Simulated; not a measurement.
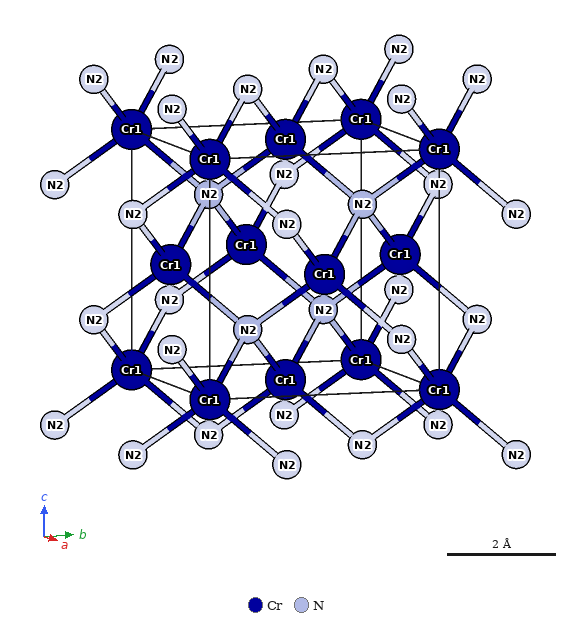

Fig. 1: The structure (ball-and-stick view of the cell 4 times as large as that of the calculation, set on its symmetry axes, seen slightly off an axis; neighbours outside the cell are drawn fainter; atoms are numbered from 1 in the order of the input). Near neighbours in the crystal (not all of them lie inside the picture): Cr has 4 N at 1.95 Å; N has 4 Cr at 1.95 Å.

# Two runs on CrN

System: CrN (F-43m, 2 atoms in the cell).
Method of run A: DFT, r2SCAN, plane waves, PAW, spin-polarised.

The structure is a generated one, with these elements put on the sites of a known structure type; it need not be a known phase. Text and figures count atoms from 1; the logs count them from 0 in places.

Input, run A:
```yaml
crystal:
  lattice:
    - [0.0, 2.2471563, 2.2471563]
    - [2.2471563, 0.0, 2.2471563]
    - [2.2471563, 2.2471563, 0.0]
  atoms:
    - { symbol: Cr, position: [0.0, 0.0, 0.0], spin: 1.9 }
    - { symbol: "N", position: [0.25, 0.25, 0.25] }
kpoints:
  mp_grid: { grid: [7, 7, 7], shift: [0, 0, 0] }
magnetization:
  spin_polarized: true
scf:
  occupations: { method: fermi_dirac }
  algorithm: density_mixing
hamiltonian:
  pseudopotentials: { kind: paw }
  xc: r2scan
basis:
  ecutwfc: 500
output:
  forces: true
  stress: true
  eigenvalues: true
```

Command:
```bash
dft run input.yaml --threads 1 --pin off --max-ram 2560MiB --backend cpu --events-out ev --progress --plain --runs-dir out
```

Hardware: 1 thread of an x86-64 CPU, shared host.

Output, shortened to warnings, some set-up lines, iterations and results (run A):
```
Basis set: ecut = 500 eV, 561 PW (Γ), exchange–correlation on 96×96×96 points (64 copies of the dense FFT grid, shifted against one another)
Symmetry: 24 space group operations
k-points: 20 of 343 (time reversal used)
Initial density: superposition of atomic densities (chi_scale 0.1, normalization cell, long waves kept (reshape's long-wave potential 0.00 eV rms))
[...]
SCF iter   1: F=—  HF=-3769.539759 eV  |F-HF|=—  |Δ(HF+E_count)|=         —  Δρ=8.71e-2 (↑5.87e-2 ↓8.71e-2)  dr2=4.81e0  dr2_τ=1.08e-1  dr2_m=1.55e-1  M=1.903 μB ∫|m|=1.997 …
SCF iter   2: F=—  HF=-3768.978250 eV  |F-HF|=—  |Δ(HF+E_count)|=   5.62e-1  Δρ=4.31e-2 (↑3.14e-2 ↓4.31e-2)  dr2=1.31e0  dr2_τ=8.53e-3  dr2_m=3.13e-2  M=1.961 μB ∫|m|=2.088 …
SCF iter   3: F=—  HF=-3768.669068 eV  |F-HF|=—  |Δ(HF+E_count)|=   3.09e-1  Δρ=1.69e-2 (↑1.69e-2 ↓1.63e-2)  dr2=8.43e-2  dr2_τ=4.61e-3  dr2_m=2.97e-3  M=2.000 μB ∫|m|=2.190 …
SCF iter   4: F=—  HF=-3768.779075 eV  |F-HF|=—  |Δ(HF+E_count)|=         —  Δρ=1.68e-2 (↑1.68e-2 ↓1.38e-2)  dr2=3.06e-2  dr2_τ=2.01e-3  dr2_m=3.12e-2  M=2.133 μB ∫|m|=2.384 …
SCF iter   5: F=—  HF=-3768.769452 eV  |F-HF|=—  |Δ(HF+E_count)|=         —  Δρ=1.13e-2 (↑1.13e-2 ↓6.45e-3)  dr2=2.32e-2  dr2_τ=1.19e-3  dr2_m=5.29e-3  M=2.163 μB ∫|m|=2.479 …
[... 7 lines ...]
SCF iter  13: F=—  HF=-3768.799555 eV  |F-HF|=—  |Δ(HF+E_count)|=   1.06e-6  Δρ=6.57e-6 (↑6.57e-6 ↓4.54e-6)  dr2=2.72e-8  dr2_τ=3.06e-10  dr2_m=8.18e-10  M=2.200 μB …
SCF iter  14: F=—  HF=-3768.799555 eV  |F-HF|=—  |Δ(HF+E_count)|=   6.09e-8  Δρ=4.70e-6 (↑4.70e-6 ↓3.03e-6)  dr2=7.19e-9  dr2_τ=2.13e-10  dr2_m=1.59e-9  M=2.200 μB ∫|m|=2.528 …
SCF iter  15: F=—  HF=-3768.799555 eV  |F-HF|=—  |Δ(HF+E_count)|=   7.21e-8  Δρ=9.48e-7 (↑9.25e-7 ↓9.48e-7)  dr2=5.30e-10  dr2_τ=1.30e-11  dr2_m=3.40e-11  M=2.200 μB …
SCF iter  16: F=-3768.799555 eV  HF=-3768.799555 eV  |F-HF|=2.74e-9  |Δ(HF+E_count)|=   1.85e-9  Δρ=2.49e-6 (↑2.49e-6 ↓2.17e-6)  dr2=5.19e-11  dr2_τ=5.61e-11  dr2_m=1.10e-9  …
SCF 1 converged in 16 iterations: F = -3768.799555 eV  dr2 = 5.19e-11
this state was not tested for a lower state beside it, because the mixer in use, unlike msr1, does not test its closes by its own steps (another_mixer; see scf.mixing.algorithm and scf.lower_state_search)
SCF converged after 16 iterations
Magnetization: 2.2003 μB (10.6002 up, 8.3998 down)
Absolute magnetization: 2.5283 μB (∫|ρ↑−ρ↓|, with the PAW one-centre terms)
Spin contamination: 0.0586 ħ² per cell (⟨S²⟩ above its minimum at these occupations)
Per-site moments (μB) at R_I (Å): [(1.9147563548908046, 0.802763957355626), (-0.14422880857217593, 0.802763957355626)]
Free energy (F): -3768.799555 eV
Harris-Foulkes:  -3768.799555 eV  (|F-HF|=2.74e-9)
Internal energy: -3768.772390 eV  (E = F + TS)
E sigma→0 (E₀):  -3768.785973 eV
Entropy (-TS):   -0.027164 eV (-13.582 meV/atom)
Fermi energy:    12.789655 eV
--- Per-component energies (eV) ---
  E_band       = -246.798736
  E_kinetic    = 469.889062
  E_local      = -1756.261543  (includes V_loc(G=0)·N_el)
  E_nonlocal   = 125.860970
  E_hartree    = 722.781993
  E_xc         = -195.496706
  E_vxc        = -282.015207  (∫ρ·V_xc dr)
  E_paw        = -1332.169126  (= ΣΔE_a)
  E_vpaw       = -267.160902  (= ΣTr[D̂ρ^β])
  E_aug_tail   = 0.000248  (compensation charges beyond the density's cutoff)
  E_vtau       = 17.324864  (kinetic-family band-sum trace: ∫τ·v_τ [+ j·A + Jᵃ·Aᵃ] dr)
  E_ewald      = -1803.075398
  E_core_change = -0.301892  (= ΣΔE_core)
  E_smearing   = -0.027164  (= −TS)
  E_closure    = -0.000000  (closes the sum)
  Σ components = -3768.799555   (vs F -3768.799555, Δ=0.00e0)
--- Forces (eV/Å), atoms counted from 1 ---
  atom   1  Cr     0.00000000    -0.00000000     0.00000000
  atom   2  N      0.00000000     0.00000000     0.00000000
  max |Σ_I F_I| component: 1.69e-16 eV/Å
--- Stress (GPa, compression-positive) ---
      -13.527842       0.000000       0.000000
        0.000000     -13.527842      -0.000000
        0.000000      -0.000000     -13.527842
  P = ⅓ Tr σ = -13.5278 GPa (-135.278 kbar)
```

The input of run B differs as follows (lines with − go, lines with + come):
```diff
-  occupations: { method: fermi_dirac }
-  algorithm: density_mixing
+  occupations: { method: tetrahedron_uncorrected }
+  ecutrho_ratio: 9
```

How does run B compare with run A?

The energy of run B (smearing taken to zero) is 27.6 meV per atom higher, the joint effect of these numerical settings, which can't be told apart here. The pressure goes from −13.53 to −12.74 GPa. The number of SCF iterations is the same.

Output, shortened to warnings, some set-up lines, iterations and results (run B):
```
Basis set: ecut = 500 eV, 561 PW (Γ), exchange–correlation on 144×144×144 points (64 copies of the dense FFT grid, shifted against one another)
Symmetry: 24 space group operations
k-points: 20 of 343 (time reversal used)
Initial density: superposition of atomic densities (chi_scale 0.1, normalization cell, long waves kept (reshape's long-wave potential 0.00 eV rms))
[...]
SCF iter   1: F=—  HF=-3769.320377 eV  |F-HF|=—  |Δ(HF+E_count)|=         —  Δρ=8.66e-2 (↑8.48e-2 ↓8.66e-2)  dr2=6.97e0  dr2_τ=1.46e-1  dr2_m=1.07e-1  M=2.053 μB ∫|m|=2.133 …
SCF iter   2: F=—  HF=-3768.611425 eV  |F-HF|=—  |Δ(HF+E_count)|=   7.09e-1  Δρ=4.27e-2 (↑2.49e-2 ↓4.27e-2)  dr2=9.33e-1  dr2_τ=1.89e-2  dr2_m=6.13e-2  M=2.175 μB ∫|m|=2.349 …
SCF iter   3: F=—  HF=-3768.555813 eV  |F-HF|=—  |Δ(HF+E_count)|=   5.56e-2  Δρ=2.05e-2 (↑2.05e-2 ↓1.49e-2)  dr2=8.75e-2  dr2_τ=9.10e-3  dr2_m=1.31e-2  M=2.193 μB ∫|m|=2.450 …
SCF iter   4: F=—  HF=-3768.623468 eV  |F-HF|=—  |Δ(HF+E_count)|=   6.77e-2  Δρ=8.31e-3 (↑8.31e-3 ↓7.63e-3)  dr2=5.39e-2  dr2_τ=7.03e-4  dr2_m=3.18e-4  M=2.202 μB ∫|m|=2.470 …
SCF iter   5: F=—  HF=-3768.678073 eV  |F-HF|=—  |Δ(HF+E_count)|=   5.46e-2  Δρ=1.06e-2 (↑1.06e-2 ↓3.65e-3)  dr2=4.88e-2  dr2_τ=1.15e-3  dr2_m=2.89e-3  M=2.211 μB ∫|m|=2.514 …
[... 7 lines ...]
SCF iter  13: F=—  HF=-3768.730766 eV  |F-HF|=—  |Δ(HF+E_count)|=   1.42e-4  Δρ=3.35e-5 (↑2.95e-5 ↓3.35e-5)  dr2=8.72e-8  dr2_τ=1.59e-8  dr2_m=8.16e-8  M=2.238 μB ∫|m|=2.556 …
SCF iter  14: F=—  HF=-3768.730765 eV  |F-HF|=—  |Δ(HF+E_count)|=   6.51e-7  Δρ=5.12e-6 (↑5.12e-6 ↓3.20e-6)  dr2=3.75e-9  dr2_τ=4.82e-10  dr2_m=1.34e-9  M=2.238 μB ∫|m|=2.557 …
SCF iter  15: F=—  HF=-3768.730768 eV  |F-HF|=—  |Δ(HF+E_count)|=   2.39e-6  Δρ=6.69e-6 (↑6.69e-6 ↓4.59e-6)  dr2=1.34e-9  dr2_τ=2.38e-10  dr2_m=6.19e-9  M=2.238 μB ∫|m|=2.557 …
SCF iter  16: F=-3768.730768 eV  HF=-3768.730768 eV  |F-HF|=2.03e-8  |Δ(HF+E_count)|=   1.80e-7  Δρ=1.23e-6 (↑1.23e-6 ↓5.77e-7)  dr2=1.69e-10  dr2_τ=1.61e-11  dr2_m=8.74e-11  …
SCF 1 converged in 16 iterations: F = -3768.730768 eV  dr2 = 1.69e-10
this state was not tested for a lower state beside it, because the mixer in use, unlike msr1, does not test its closes by its own steps (another_mixer; see scf.mixing.algorithm and scf.lower_state_search)
SCF converged after 16 iterations
Magnetization: 2.2383 μB (10.6191 up, 8.3809 down)
Absolute magnetization: 2.5573 μB (∫|ρ↑−ρ↓|, with the PAW one-centre terms)
Spin contamination: 0.0581 ħ² per cell (⟨S²⟩ above its minimum at these occupations)
Per-site moments (μB) at R_I (Å): [(1.9345828866225396, 0.802763957355626), (-0.1410124594830689, 0.802763957355626)]
Free energy (F): -3768.730768 eV
Harris-Foulkes:  -3768.730768 eV  (|F-HF|=2.03e-8)
Internal energy: -3768.730768 eV  (E = F + TS)
E sigma→0 (E₀):  -3768.730768 eV
Entropy (-TS):   -0.000000 eV (-0.000 meV/atom)
Fermi energy:    12.788852 eV
--- Per-component energies (eV) ---
  E_band       = -246.566240
  E_kinetic    = 469.991296
  E_local      = -1756.560785  (includes V_loc(G=0)·N_el)
  E_nonlocal   = 125.948349
  E_hartree    = 723.000015
  E_xc         = -195.508815
  E_vxc        = -282.032546  (∫ρ·V_xc dr)
  E_paw        = -1332.223522  (= ΣΔE_a)
  E_vpaw       = -267.239546  (= ΣTr[D̂ρ^β])
  E_aug_tail   = -0.000017  (compensation charges beyond the density's cutoff)
  E_vtau       = 17.327063  (kinetic-family band-sum trace: ∫τ·v_τ [+ j·A + Jᵃ·Aᵃ] dr)
  E_ewald      = -1803.075398
  E_core_change = -0.301892  (= ΣΔE_core)
  E_smearing   = -0.000000  (= −TS)
  E_closure    = 0.000000  (closes the sum)
  Σ components = -3768.730768   (vs F -3768.730768, Δ=0.00e0)
--- Forces (eV/Å), atoms counted from 1 ---
  atom   1  Cr     0.00000000    -0.00000000     0.00000000
  atom   2  N     -0.00000000     0.00000000    -0.00000000
  max |Σ_I F_I| component: 1.80e-16 eV/Å
--- Stress (GPa, compression-positive) ---
      -12.738821       0.000000      -0.000000
        0.000000     -12.738821      -0.000000
        0.000000      -0.000000     -12.738821
  P = ⅓ Tr σ = -12.7388 GPa (-127.388 kbar)
```

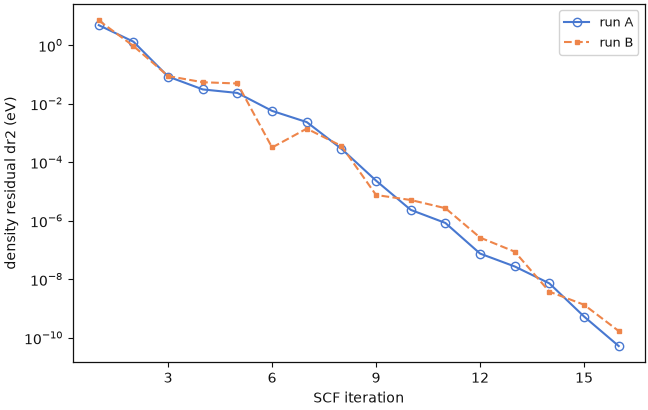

Fig. 2: Convergence of the two runs: density residual dr2 against the SCF iteration. Run A takes 16 iterations in all, and run B takes 16.

The two runs side by side:

```tsv
quantity	run A	run B
outcome	converged	converged
free energy per atom (eV)	−1884.3998	−1884.3654
energy per atom, smearing taken to zero (eV)	−1884.3930	−1884.3654
net moment of the cell (μB)	2.20	2.24
absolute moment of the cell (μB)	2.53	2.56
pressure (GPa)	−13.53	−12.74
largest force (eV/Å)	0.000	0.000
SCF iterations	16	16
irreducible k-points	20	20
plane waves at Γ	561	561
wall time (shared host)	11 s	23 s
```

For both runs: Warnings: the state was not tested for a lower one. For run A: The cell is under a tension of 13.5 GPa at this level, so it is not at its equilibrium volume. For run B: The cell is under a tension of 12.7 GPa at this level, so it is not at its equilibrium volume.
